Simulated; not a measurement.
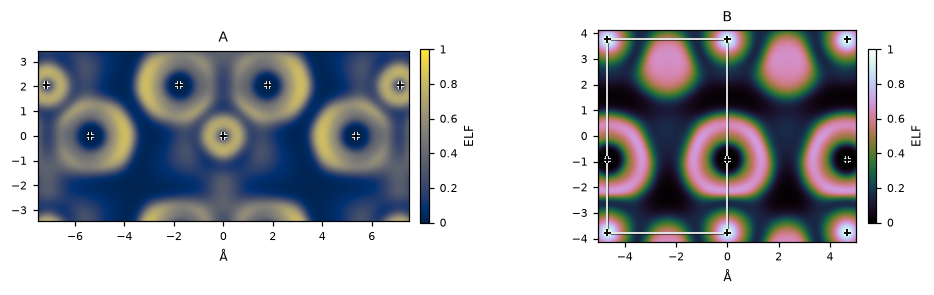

The ELF of 2 systems, each on a plane through atoms (crosses mark nuclei in the plane).

These are results of an electronic-structure code, DFT, r2SCAN with spin-orbit coupling, plane waves, PAW, not measurements.

System 1: CdTe, the (100) plane of the conventional cell. Space group P6₃mc; started from the wurtzite prototype, which need not be the ambient phase; changed on purpose from its base cell (epitaxial xy strain +1.0%).

```xyz
4
Lattice="4.6804 0.0000 0.0000 -2.3402 4.0534 0.0000 0.0000 0.0000 7.5344" Properties=species:S:1:pos:R:3 pbc="T T T"
Cd    0.0000    2.7023    7.5228
Cd    2.3402    1.3511    3.7556
Te    0.0000    2.7023    2.8370
Te    2.3402    1.3511    6.6042
```

System 2: Te₂Mo, the (110) plane of the conventional cell. Space group P6₃/mmc; started from the 2H (MoS2) bulk prototype, which need not be the ambient phase; changed on purpose from its base cell (hydrostatic strain +1.0%).

```xyz
6
Lattice="3.5776 0.0000 0.0000 -1.7888 3.0983 0.0000 0.0000 0.0000 14.3184" Properties=species:S:1:pos:R:3 pbc="T T T"
Mo    0.0000    2.0655    3.5796
Mo    1.7888    1.0327   10.7388
Te    1.7888    1.0327    5.3634
Te    1.7888    1.0327    1.7958
Te    0.0000    2.0655   12.5226
Te    0.0000    2.0655    8.9550
```

**Match each panel to its system.**

Panel A is system 2, Te₂Mo: the plane holds Mo and Te. Te–Mo (2.73 Å): the ELF is about 0.55 at the midpoint. Panel B is system 1, CdTe: the plane holds Cd and Te. Cd–Te (2.85 Å): the ELF is about 0.50 at the midpoint and 0.15 at its lowest between the atoms.

Run times: of two timed runs behind this (inputs of 4 to 6 atoms), the shorter needed 13 s of wall time and the longer 15 s, on one NVIDIA H100 GPU, with 2 threads of AMD EPYC 7R13 (Zen 3). The hosts were shared, so the times are rough. The program was a development build.
